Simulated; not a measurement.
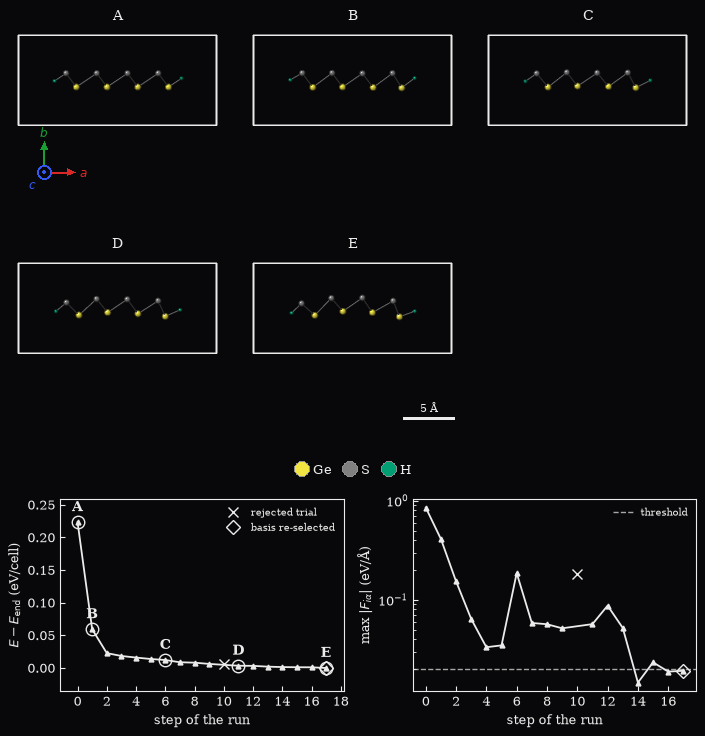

Frames of a relaxation of a wire of composition Ge2HS2, marked on the history of the run. The picture is a ball-and-stick view of the cell of the calculation, with the vacuum cut short, seen along the c axis.

Case: zigzag ribbon, 4 formula units a period, edges capped with H.

Computed with DFT PBE, scalar-relativistic, plane waves, PAW. Set-up: plane-wave cutoff 420 eV; k-point mesh 1 × 1 × 15; occupations gaussian; smearing width 0.05 eV; no spin polarisation; cell relaxed at fixed a, b, alpha, beta, gamma; force threshold 0.02 eV/Å; at most 45 steps.

### Describe the path.

Over 15 accepted moves (17 points after the start) the energy falls by 0.223 eV per cell of the calculation. The largest force component goes from 0.85 to 0.019 eV/Å. The line search rejected the trial step at point 10 of the run, counted from 0. The SCF was repeated once at an unchanged geometry on a basis and grid sized afresh for the cell, which shifted the energy by 1.1 meV per cell of the calculation at most. The atom that moves furthest relative to the centre of the atoms is an H atom (0.51 Å). By element the largest moves are H 0.51 Å, Ge 0.43 Å, S 0.34 Å. Along the periodic axis the drawn cell goes c 3.494 → 3.571 Å (+2.2 %). Some distances before and after: Ge–S 2.429 → 2.328 Å, Ge–S 2.429 → 2.349 Å, Ge–S 2.429 → 2.505 Å, Ge–H 1.540 → 1.597 Å. Among the angles between lasting bonds that change: Ge–S–Ge 92.0° → 84.6°, Ge–S–Ge 92.0° → 86.7°, S–Ge–S 92.0° → 94.5°. The run took 3.1 min on 4 threads of Intel(R) Xeon(R) Platinum 8259CL CPU @ 2.50GHz (Skylake/Cascade Lake), with other jobs on the host, peak memory 1.4 GiB. Energy changes below include the shifts from bases selected anew. From step 0 to 1: Ge and H atoms move most (0.19 Å), energy −0.164 eV per cell of the calculation. From step 1 to 6: an H atom moves most (0.23 Å), energy −47.1 meV per cell of the calculation. From step 6 to 11: an H atom moves most (0.20 Å), energy −8.8 meV per cell of the calculation. From step 11 to 17: an H atom moves most (0.18 Å), energy −3.5 meV per cell of the calculation.

```tsv
step	E − E(0), meV/atom	largest force component, eV/Å	note
0	0.00	0.8518	
1	-16.40	0.4107	
2	-20.05	0.1536	
3	-20.49	0.0641	
4	-20.73	0.0333	
5	-20.95	0.0348	
6	-21.11	0.1863	
7	-21.45	0.0585	
8	-21.52	0.0568	
9	-21.70	0.0517	
10	-21.65	0.1804	rejected
11	-21.99	0.0569	
12	-22.00	0.0875	
13	-22.12	0.0521	
14	-22.19	0.0146	
15	-22.22	0.0234	
16	-22.22	0.0189	
17	-22.33	0.0193	same geometry, new basis
```
